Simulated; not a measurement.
## Run report: MgO, band-structure calculation

- system: MgO (2 atoms in the cell)
- method: DFT, r2SCAN, plane waves, PAW, no spin polarisation

The structure was built on a prototype by a generator. The geometry comes from this level: r2SCAN (a point of a series of strains). It belongs to a series of runs on one base structure; here: biaxial_xy strain +4.8%.

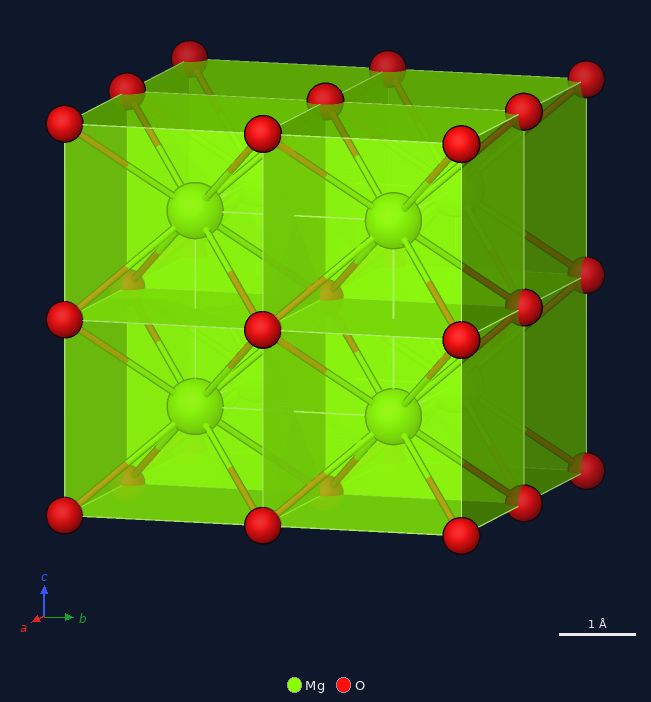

**Figure 1.** The input geometry (polyhedral view of the cell of the calculation, seen slightly off an axis; polyhedra are completed across the faces of the cell).

The input
```yaml
crystal:
  lattice:
    - [2.7482204712, 0.0, 0.0]
    - [0.0, 2.7482204712, 0.0]
    - [0.0, 0.0, 2.6233490561]
  atoms:
    - { symbol: Mg, position: [0.0, 0.0, 0.0] }
    - { symbol: O, position: [0.5, 0.5, 0.5] }
kpoints:
  mp_grid: { grid: [10, 10, 10] }
  band_path:
    path: [[0.0, 0.0, 0.0], [0.0, 0.5, 0.0], [0.5, 0.5, 0.0], [0.5, 0.5, 0.5]]
    npoints: 1
hamiltonian:
  xc: r2scan
scf:
  occupations: { method: fixed }
  n_extra_bands: 4
output:
  forces: true
  stress: true
  eigenvalues: true
  write_density: true
  write_potential: true
  elf: true
  volumetric_format: npy
```

Run on 4 threads of an x86-64 CPU, shared host.

Command:
```bash
dft run input.yaml --threads 4 --pin off --max-ram 3686MiB --backend cpu --events-out ev --progress --plain --runs-dir out
```

Log
```
scf.n_extra_bands = 4 over 8 filled bands (N_el = 16.0): the run solves 12 bands
Engine: dft, x86_64-unknown-linux-gnu
Pseudopotentials: kind: paw
Pseudopotential: Mg, paw, valence charge 10, recommended cutoff 500 eV (meta_gga), Mg.paw
Pseudopotential: O, paw, valence charge 6, recommended cutoff 500 eV (meta_gga), O.paw
Functional definition: r2SCAN
  parameter k0 = 0.174
  parameter k1 = 0.065
  parameter a1 = 4.9479
  exchange = r2scan_x(k0 = k0, k1 = k1, a1 = a1)
  correlation = r2scan_c
Crystal: 2 atoms, lattice volume = 19.813 Å³
Basis set: ecut = 500 eV, 489 PW (Γ), exchange–correlation on 96×96×80 points (64 copies of the dense FFT grid, shifted against one another)
Bands: 12, of which v1, the nominal top of the filled ones, is band 8 counted from 1 (7 counted from 0)
Symmetry: 16 space group operations
Space group: P4/mmm (ITA 123), of the structure as read, at distance tolerance 2.7e-5 Å
k-points: 126 of 1000
Non-local potential: Mg, projectors of the file, l = 0: 3, l = 1: 2, l = 2: 1
Non-local potential: O, projectors of the file, l = 0: 2, l = 1: 2, l = 2: 1
PAW form: soft (Blöchl's): semilocal exchange-correlation on the pseudo side does not see the compensation charge
PAW frozen core: Mg, regenerated for the run's functional (the file was generated under x = pbe(κ = 0.804, μ = 0.2195149727645171), c = pbe(β = 0.06672455060314922))
PAW frozen core: O, regenerated for the run's functional (the file was generated under x = pbe(κ = 0.804, μ = 0.2195149727645171), c = pbe(β = 0.06672455060314922))
PAW one-centre angular grid: Mg, 302 points (default); XC on 224 Gauss nodes
PAW one-centre angular grid: O, 302 points (default); XC on 160 Gauss nodes
Initial density: superposition of atomic densities (neutral atoms: chi_scale 0, normalization atom), corrected by the library's trained network
Initial wavefunctions: pseudopotential atomic-orbital guess
Functional: x = r2scan, c = r2scan; τ floored in thin density (d = 2e-4 eV/Å³)
SCF iter   1: F=—  HF=-2496.497901 eV  |F-HF|=—  |Δ(HF+E_count)|=         —  Δρ=1.03e-2  dr2=1.60e-2  dr2_τ=5.03e-2  ethr=1.77e-3  ⟨swp⟩=4.3  Hψ=8026  notcnv=0  defer=194
preconditioner: auto → none  [insulator: Δε(μ)=2.225 eV  Ē_g=18.133 eV  n_scr=6 (ndim 8)  ℏωp=23.6 eV  f_vac=0.000  ε∞_Penn≈2.7]
SCF iter   2: F=—  HF=-2496.588376 eV  |F-HF|=—  |Δ(HF+E_count)|=   9.05e-2  Δρ=5.24e-3  dr2=2.32e-3  dr2_τ=3.80e-4  ethr=9.98e-5  ⟨swp⟩=2.8  Hψ=3811  notcnv=0  defer=231
SCF iter   3: F=—  HF=-2496.588446 eV  |F-HF|=—  |Δ(HF+E_count)|=   7.02e-5  Δρ=1.21e-3  dr2=2.49e-4  dr2_τ=2.92e-5  ethr=1.45e-5  ⟨swp⟩=2.6  Hψ=2346  notcnv=0  defer=246
SCF iter   4: F=—  HF=-2496.588423 eV  |F-HF|=—  |Δ(HF+E_count)|=   2.29e-5  Δρ=5.21e-4  dr2=4.65e-5  dr2_τ=4.56e-6  ethr=1.56e-6  ⟨swp⟩=2.1  Hψ=2112  notcnv=0  defer=246
SCF iter   5: F=—  HF=-2496.588411 eV  |F-HF|=—  |Δ(HF+E_count)|=   1.24e-5  Δρ=7.41e-5  dr2=7.13e-7  dr2_τ=6.78e-8  ethr=2.91e-7  ⟨swp⟩=2.0  Hψ=1789  notcnv=0  defer=16
SCF iter   6: F=-2496.588411 eV  HF=-2496.588411 eV  |F-HF|=2.28e-8  |Δ(HF+E_count)|=   9.55e-8  Δρ=1.50e-5  dr2=3.11e-8  dr2_τ=5.10e-9  ethr=6.25e-10  ⟨swp⟩=10.0  Hψ=10285  notcnv=0
SCF 1 converged in 6 iterations: F = -2496.588411 eV  dr2 = 3.11e-8
  greatest PAW one-centre occupation: 1.000 electrons in one spin orbital (limit 2), on the Mg atom at site 0 (counted from 0), in its partial waves of l = 0
```

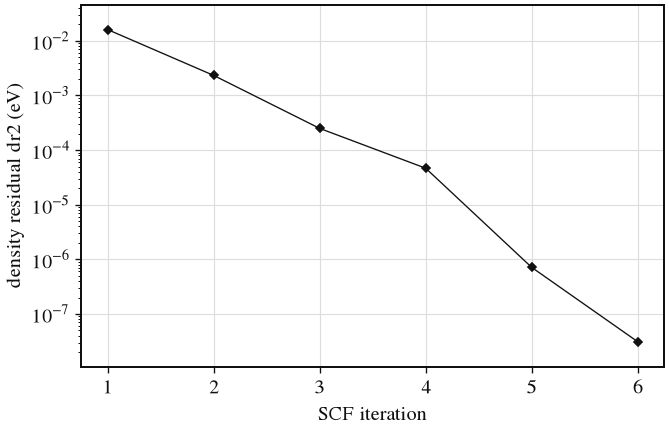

**Figure 2.** Convergence of the self-consistent field: density residual dr2 against the SCF iteration. The residual falls at every step.

```
NSCF: frozen V_eff on 4 k-points
SCF converged after 6 iterations
Free energy (F): -2496.588411 eV
Harris-Foulkes:  -2496.588411 eV  (|F-HF|=2.28e-8)
Internal energy: -2496.588411 eV  (E = F + TS)
E sigma→0 (E₀):  -2496.588411 eV
Fermi energy:    8.978912 eV
--- Per-component energies (eV) ---
  E_band       = -325.191598
  E_kinetic    = 253.406443
  E_local      = -1600.334695  (includes V_loc(G=0)·N_el)
  E_nonlocal   = 142.485081
  E_hartree    = 548.871253
  E_xc         = -102.120626
  E_vxc        = -147.632535  (∫ρ·V_xc dr)
  E_paw        = -456.230258  (= ΣΔE_a)
  E_vpaw       = -80.568903  (= ΣTr[D̂ρ^β])
  E_aug_tail   = 0.001052  (compensation charges beyond the density's cutoff)
  E_vtau       = 9.712267  (kinetic-family band-sum trace: ∫τ·v_τ [+ j·A + Jᵃ·Aᵃ] dr)
  E_ewald      = -1282.608510
  E_core_change = -0.058149  (= ΣΔE_core)
  E_smearing   = -0.000000  (= −TS)
  E_closure    = 0.000000  (closes the sum)
  Σ components = -2496.588411   (vs F -2496.588411, Δ=0.00e0)
--- Forces (eV/Å), atoms counted from 1 ---
  atom   1  Mg     0.00000000     0.00000000     0.00000000
  atom   2  O      0.00000000    -0.00000000     0.00000000
  max |Σ_I F_I| component: 2.05e-29 eV/Å
--- Stress (GPa, compression-positive) ---
      -21.177078       0.000000       0.000000
        0.000000     -21.177078       0.000000
        0.000000       0.000000       6.771299
  P = ⅓ Tr σ = -11.8610 GPa (-118.610 kbar)
--- Band table (eV; the first three rows and the last of 126) ---
  k-point 0: bands = ["-69.0773", "-34.1499", "-34.1285", "-34.1285", "-10.2986", "7.5066", "7.5066", "8.1818", "11.2522", "19.4928", "20.4142", "28.5971"]
  k-point 1: bands = ["-69.0761", "-34.1620", "-34.1274", "-34.1274", "-10.2015", "7.3572", "7.5554", "7.5554", "11.8283", "19.7099", "20.5579", "28.4774"]
  k-point 2: bands = ["-69.0731", "-34.1935", "-34.1244", "-34.1244", "-9.9346", "5.7962", "7.6862", "7.6862", "12.8556", "20.3583", "20.5955", "28.1020"]
  k-point 125: bands = ["-69.0521", "-34.2516", "-34.1811", "-34.1811", "-7.8130", "5.2651", "5.3577", "5.3577", "16.4386", "16.8622", "16.8622", "24.9456"]
```

File bands.tsv
```
# k_distance	band_0	band_1	band_2	band_3	band_4	band_5	band_6	band_7	band_8	band_9	band_10	band_11
# fermi_ev = 8.978912
# lock_threshold_ev = 1e-6
# [0, 0, 0] at k_distance = 0.000000
# [0, 0.5, 0] at k_distance = 1.143137
# [0.5, 0.5, 0] at k_distance = 2.286274
# [0.5, 0.5, 0.5] at k_distance = 3.483824
# levels_relative_to = fermi_ev
# free_energy_ev = -2496.588411
# largest_residual_norms_ev = 2.395e-4 3.869e-4 3.673e-4 3.414e-4 1.274e-3 4.959e-4 5.086e-4 5.339e-4 1.135e-3 7.600e-4 8.505e-4 1.121e-3
0.000000	-78.056225	-43.128803	-43.107403	-43.107403	-19.277465	-1.472264	-1.472264	-0.797072	2.273265	10.513841	11.435329	19.618160
1.143137	-78.049406	-43.188938	-43.121967	-43.099966	-18.305994	-6.419767	-1.054133	-0.435462	7.045267	9.123692	14.906255	17.085620
2.286274	-78.042802	-43.176036	-43.176036	-43.115785	-17.635850	-4.800464	-4.800464	0.000000	4.772200	12.265099	12.265099	14.175514
3.483824	-78.031018	-43.230502	-43.159978	-43.159978	-16.791883	-3.713785	-3.621200	-3.621200	7.459659	7.883252	7.883252	15.966692
```

File rho_z.tsv
```
# z_ang	rho[e/angstrom^3]
# format = dft-planar-average/11
# lattice	2.748220471	0.000000000	0.000000000
# lattice	0.000000000	2.748220471	0.000000000
# lattice	0.000000000	0.000000000	2.623349056
# sites	2
# site	12	0.000000000	0.000000000	0.000000000
# site	8	1.374110236	1.374110236	1.311674528
0.000000	1.768919e0
0.131167	1.563278e0
0.262335	1.085667e0
0.393502	6.239960e-1
0.524670	3.730988e-1
0.655837	3.366898e-1
0.787005	4.324677e-1
0.918172	5.982716e-1
1.049340	7.799215e-1
1.180507	9.154343e-1
1.311675	9.641097e-1
1.442842	9.154343e-1
1.574009	7.799215e-1
1.705177	5.982716e-1
1.836344	4.324677e-1
1.967512	3.366898e-1
2.098679	3.730988e-1
2.229847	6.239960e-1
2.361014	1.085667e0
2.492182	1.563278e0
```

File v_z.tsv
```
# z_ang	v_es[eV]	v_tot[eV]
# format = dft-planar-average/11
# xc	r2scan
# density_cutoff_ev	2000
# datasets	Mg=:simpson_from_first_knot:soft:shift=0	O=:simpson_from_first_knot:soft:shift=0
# lattice	2.748220471	0.000000000	0.000000000
# lattice	0.000000000	2.748220471	0.000000000
# lattice	0.000000000	0.000000000	2.623349056
# sites	2
# site	12	0.000000000	0.000000000	0.000000000
# site	8	1.374110236	1.374110236	1.311674528
0.000000	-3.968348e0	-1.332131e1
0.131167	-3.218641e0	-1.261067e1
0.262335	-1.133597e0	-1.056893e1
0.393502	1.668659e0	-8.059173e0
0.524670	4.502338e0	-5.580729e0
0.655837	6.223080e0	-4.322727e0
0.787005	6.230874e0	-5.104092e0
0.918172	5.494327e0	-6.677065e0
1.049340	4.623007e0	-8.158431e0
1.180507	3.897119e0	-9.189450e0
1.311675	3.611788e0	-9.612888e0
1.442842	3.897119e0	-9.189450e0
1.574009	4.623007e0	-8.158431e0
1.705177	5.494327e0	-6.677065e0
1.836344	6.230874e0	-5.104092e0
1.967512	6.223080e0	-4.322727e0
2.098679	4.502338e0	-5.580729e0
2.229847	1.668659e0	-8.059173e0
2.361014	-1.133597e0	-1.056893e1
2.492182	-3.218641e0	-1.261067e1
```

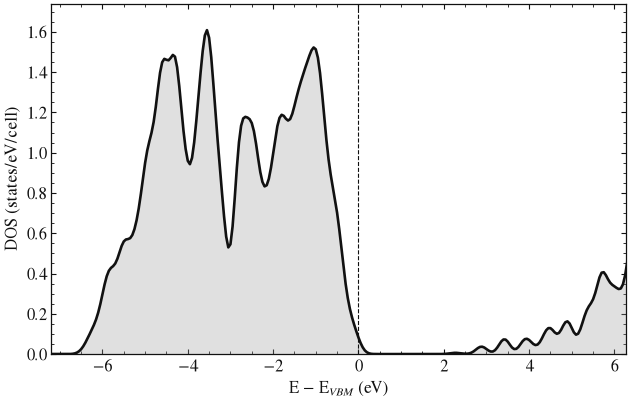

**Figure 3.** Density of states (the curve is built from the levels of the k mesh with Gaussians 0.3 eV wide, which also blur the band edges), with energies from the valence-band top. There is a gap of 2.27 eV on the k-point mesh. Small ripples come from the finite k-point mesh.

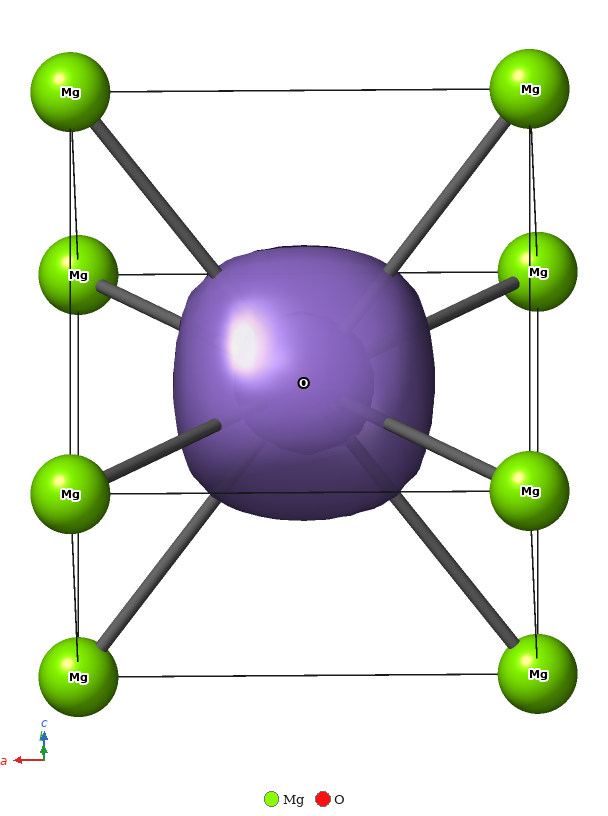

**Figure 4.** Isosurface of the electron localisation function at 0.75 (purple), seen at an oblique angle. Core shells and regions of very low density are left out. Sticks mark near contacts. The outline is the cell set on symmetry axes. Values along some short contacts: Mg–O (2.34 Å): the ELF is about 0.35 at the midpoint (two separate closed shells). The fields are those of the smooth PAW valence density.

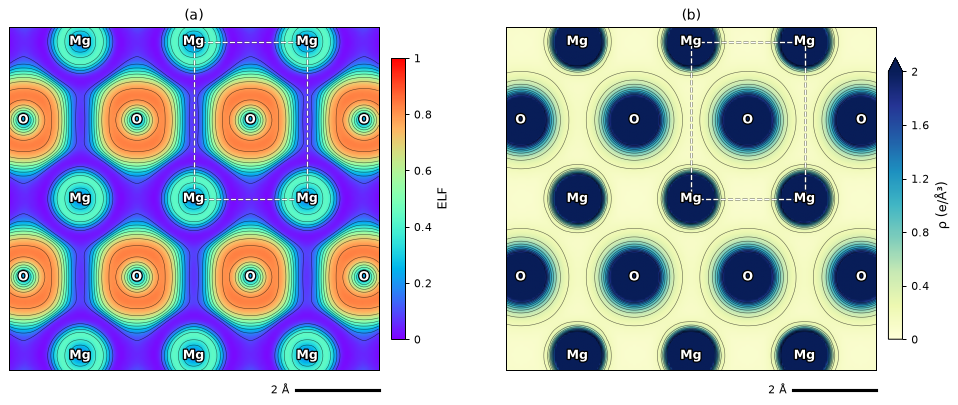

**Figure 5.** (a) ELF; (b) valence electron density on the (011̄) plane of the conventional cell. Atoms in the plane: Mg and O. Away from the nuclei the density in this plane falls to 0.07 e/Å³ at its lowest.

Key numbers

```json
{"quantity": "outcome", "value": "converged"}
{"quantity": "space group (tolerance 0.01 Å)", "value": "P4/mmm (123)"}
{"quantity": "electrons treated", "value": "16"}
{"quantity": "free energy", "value": "−2496.5884 eV"}
{"quantity": "Fermi energy", "value": "8.979 eV"}
{"quantity": "gap on the k-point mesh", "value": "2.27 eV"}
{"quantity": "pressure", "value": "−11.86 GPa"}
{"quantity": "largest force (length of the vector)", "value": "under 0.001 eV/Å"}
{"quantity": "wall time", "value": "0.9 s (CPU time 2.9 s)"}
{"quantity": "peak memory", "value": "0.47 GiB"}
```
